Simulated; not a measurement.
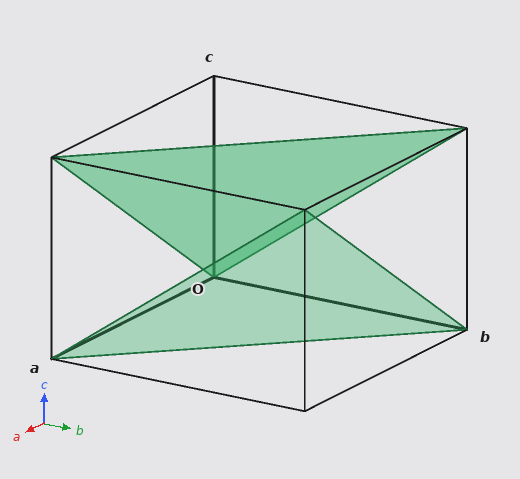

Crystal: KI, the geometry relaxed with DFT PBE+D3(BJ), scalar-relativistic, plane waves, PAW; the starting structure was generated, so it need not be a known form of this composition. Every member of one family of equally spaced planes, hx + ky + lz = a whole number, that cuts the unit cell is shaded (one member passes through the origin O). Geometry calculated from the standardised cell; symmetry tolerance 0.002 Å.

a = 5.988 Å, b = 5.993 Å, c = 4.238 Å, α = 90.00°, β = 90.00°, γ = 90.00°.

**Index the planes.**

(1 1 −1); the opposite sign names the same planes. The member next to the origin meets the axes a at 1, b at 1, c at −1.

**What is the spacing?**

d = 2.996 Å.

Time and hardware: the PBE+D3(BJ) cell relaxation behind this (2 atoms in its input) took 7.5 s of wall time on one thread of Arm Neoverse V2, with a peak memory of 0.36 GiB. The host was shared, so the time is rough. The program was a development build.
